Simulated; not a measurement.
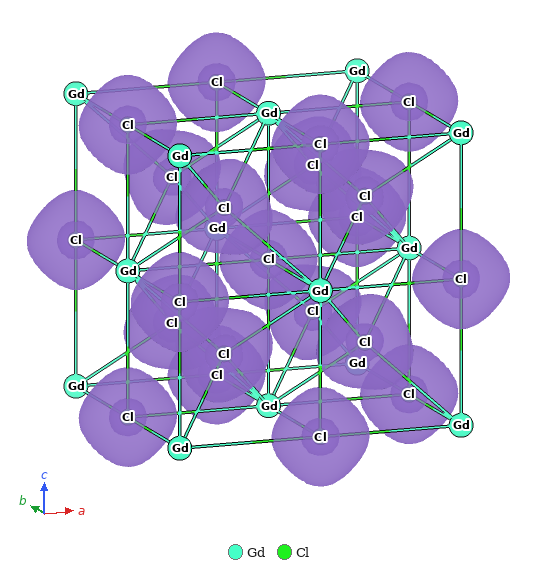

The picture shows: GdCl3. Isosurface of the electron localisation function at 0.75 (purple), seen slightly off an axis. Core shells and regions of very low density are left out. Sticks mark near contacts.

Space group Fm-3m; started from the BiF3 prototype, which need not be the ambient phase; changed on purpose from its base cell (volume × 1.040); computed pressure about −2 GPa in this cell; spin-polarised.

Level of theory: DFT PBE, scalar-relativistic, plane waves, PAW.

In a PAW calculation such maps are meaningful between the atoms, not at the nuclei.

Describe the localisation domains.

The ELF exceeds this value in twelve regions wrapped around Cl (the valence shell of each), counted in one cell of 16 atoms. Any copies at cell faces, edges or corners count once. Profiles from the grid: Gd–Cl (3.06 Å): the ELF peaks at about 0.90 in the valence shell of Cl, 0.8 Å from its nucleus, and drops to about 0.10 between the two atoms: no shared electron pair shows on this line. Gd–Cl (3.54 Å): the ELF is about 0.05 at the midpoint; no shared electron pair shows on this line.

Time and hardware: the PBE single point behind this (4 atoms in its input) needed 15 s (wall time) on 2 threads of Arm Neoverse V2, with a peak memory of 0.51 GiB. Command: `dft run input.yaml --threads 2 --pin off --max-ram 2662MiB --backend cpu --events-out ev --progress --plain --runs-dir out`. The host was shared with other jobs. The program was a development build.
